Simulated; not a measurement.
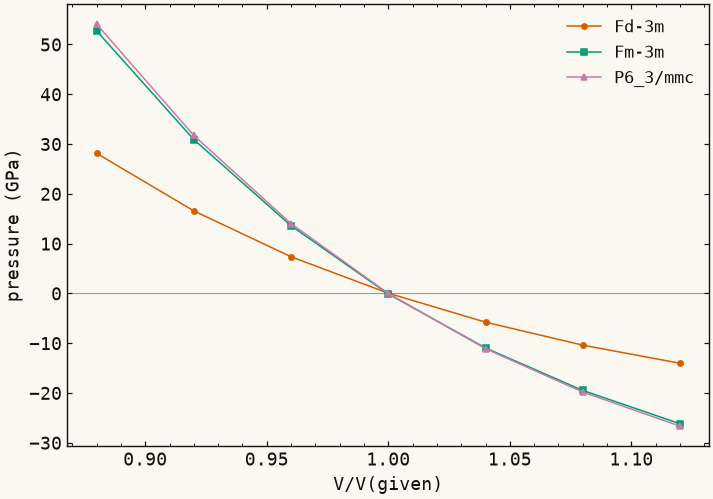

The picture above shows the pressure against V/V(given), with one curve for each structure, for Ru.

How it was computed, with an electronic-structure code: plane-wave DFT, scalar-relativistic PAW made under PBE with cores redone for the functional, no dispersion; the given relaxed cell is scaled uniformly, energy at zero smearing counts from the unscaled cell, pressure at the given Fermi-Dirac smearing is positive in compression. Level: PBE, no spin polarisation.

```csv
setting,value
wave cutoff,420 eV
smearing width,0.1 eV
```

Settings that differ: Fd-3m: k mesh 11×11×11; Fm-3m: k mesh 23×23×23; P6_3/mmc: k mesh 22×22×12; V(given) differs: Fd-3m 20.30 Å³/atom, Fm-3m 13.85 Å³/atom, P6_3/mmc 13.78 Å³/atom.

Tabulate the plotted points.

Fd-3m:
```
V/V(given)  pressure (GPa)
      0.88           28.12
      0.92           16.55
      0.96            7.34
      1.00            0.02
      1.04           -5.80
      1.08          -10.41
      1.12          -14.05
```

Fm-3m:
```
V/V(given)  pressure (GPa)
      0.88           52.72
      0.92           30.88
      0.96           13.57
      1.00           -0.14
      1.04          -10.98
      1.08          -19.51
      1.12          -26.20
```

P6_3/mmc:
```
V/V(given)  pressure (GPa)
      0.88           54.06
      0.92           31.70
      0.96           13.99
      1.00           -0.03
      1.04          -11.12
      1.08          -19.84
      1.12          -26.68
```

Time and hardware: 21 timed runs behind this (PBE equation of state) needed 2 to 21 s of wall time each (median 4.9 s), on one thread (processor not recorded). The program was a development build.
